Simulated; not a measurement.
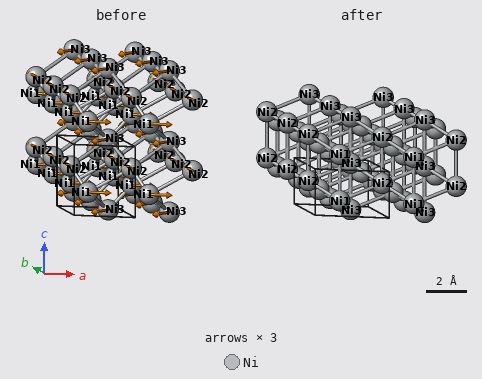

The structure of crystalline Ni (built on the trigonal selenium_152 type) (coarse preliminary run) before (left) and after (right) a relaxation, at one scale. The orange arrows give the displacements (the part carried along by the change of the cell is left out), 3 times their true length.

Style: ball-and-stick. Shown: the cell of the calculation, repeated 2 × 3 × 2 with one cell outlined, slightly off an axis.

Case: trigonal selenium type (P3_121, No. 152).

All numbers below come from an electronic-structure code, DFT PBEsol, scalar-relativistic, plane waves, PAW.

Input file:
```yaml
crystal:
  lattice:
    - [3.2077354665, 0.0, 0.0]
    - [-1.6038677333, 2.7779804027, 0.0]
    - [0.0, 0.0, 3.6392832653]
  atoms:
    - { symbol: Ni, position: [0.2254, 0.0, 0.3333333333], spin: 0.3 }
    - { symbol: Ni, position: [0.0, 0.2254, 0.6666666667], spin: 0.3 }
    - { symbol: Ni, position: [0.7746, 0.7746, 0.0], spin: 0.3 }
basis:
  ecutwfc: 420
kpoints:
  mp_grid: { grid: [6, 6, 6] }
hamiltonian:
  xc: pbesol
scf:
  occupations: { method: gaussian, width: 0.1 }
  lower_state_search: "off"
output:
  forces: true
  stress: true
  eigenvalues: true
  populations: true
magnetization:
  spin_polarized: true
relax:
  adjacent_minimum: "off"
  f_tol: 0.04
  max_steps: 70
  cell: { stress_tol: 0.4 }
```

**Summarise the run.**

The largest moves relative to the cell, 0.42 Å, are those of Ni1, Ni2 and Ni3. Ni2 goes along +b. Cell: a = b 3.208 → 3.885 Å (+21.1 %), c 3.639 → 2.382 Å (−34.5 %). Volume −4.0 %. Among the contacts that change: Ni1–Ni1 3.639 → 2.382 Å, Ni1–Ni2 1.744 → 2.380 Å, Ni1–Ni2 (another image) 2.524 → 2.380 Å. Among the angles between lasting bonds that change: Ni2–Ni1–Ni3 103.1° → 70.5°, Ni2–Ni1–Ni2 78.9° → 109.5°, Ni2–Ni1–Ni3 99.0° → 70.5°. The space group (tolerance 0.01 Å) goes from P3_121 (No. 152) to Im-3m (No. 229). Over 14 accepted moves (17 points after the start) the energy falls by 7.992 eV per cell of the calculation. The largest force component goes from 15 to 0.00062 eV/Å. Pressure: 92.99 GPa at the start and 0.00 GPa at the end. The line search rejected the trial step at point 10 of the run, counted from 0. At 2 points the geometry stayed and the basis and grid were re-selected for the new cell (energy shift of 0.191 eV per cell of the calculation at most each time). The program noted that the starting moments weren't kept. The run may lie on a higher electronic state than the lowest, so the end point isn't shown to be the ground-state structure. The run took about 3 core-minutes on a shared host.
